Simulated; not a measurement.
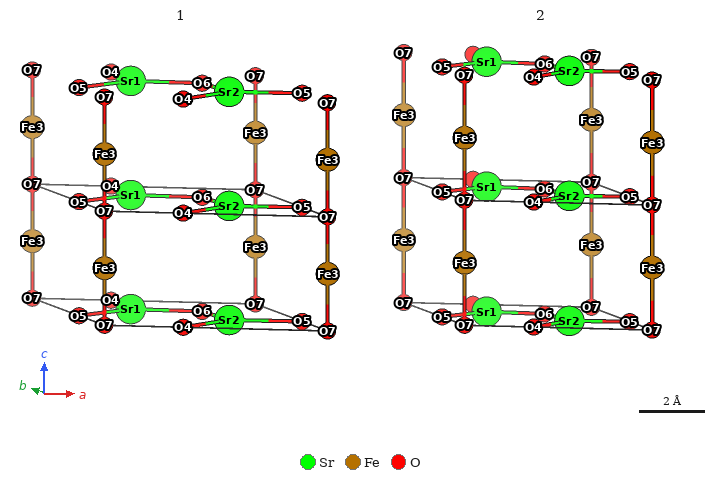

Two geometries of a crystal of Sr2FeO4 (a generated structure, set up in P-62m) (coarse preliminary run), drawn at one scale. One is the start of a relaxation, the other its converged end. The picture is a ball-and-stick view of the cell of the calculation, repeated 1 × 1 × 2 with one cell outlined, seen slightly off an axis.

Level of theory: DFT PBE, scalar-relativistic, plane waves, PAW. Set-up: plane-wave cutoff 420 eV; k-point mesh 3 × 3 × 4; occupations gaussian; smearing width 0.1 eV; collinear spin; cell and atoms relaxed; force threshold 0.04 eV/Å; at most 70 steps.

Question: Which geometry has the lower energy?

Answer: Structure 1 is the relaxed one. The largest moves relative to the cell, 0.11 Å, are those of O4, O5 and O6. O4 goes along −a. Sr and Fe stay in place. The volume changes by +29.0 %, with a = b 5.932 → 7.053 Å (+18.9 %), c 3.903 → 3.563 Å (−8.7 %). Near-neighbour distances that change, for instance: Sr1–Sr2 3.425 → 4.072 Å, Sr1–O4 1.881 → 2.285 Å, Sr1–Sr1 3.903 → 3.563 Å, Fe3–O7 1.952 → 1.782 Å. Bond angles that change, for instance: Sr1–O6–Sr2 131.2° → 126.0°. The space group stays P-62m (No. 189). After 7 accepted moves (9 points after the start) the energy has fallen by 8.443 eV per cell of the calculation. The largest force component goes from 4.6 to 0.026 eV/Å. The pressure goes from 38.72 to −0.01 GPa. The SCF was repeated twice at an unchanged geometry on a basis and grid sized afresh for the cell, which shifted the energy by 0.397 eV per cell of the calculation at most.

Limits of the set-up: the k-point mesh may be coarse for a cell with partly filled bands; without a dispersion correction the spacing of layers or molecules that only dispersion holds together is unreliable.

Time and hardware: the PBE cell relaxation behind this (7 atoms in its input) took 79 s of wall time on one thread of Intel Xeon Gold 6455B (Sapphire Rapids), with a peak memory of 0.46 GiB. Command: `dft run input.yaml --threads 1 --pin off --max-ram 2560MiB --backend cpu --events-out ev --progress --plain --runs-dir out`. The host was shared with other jobs. The program was a development build.
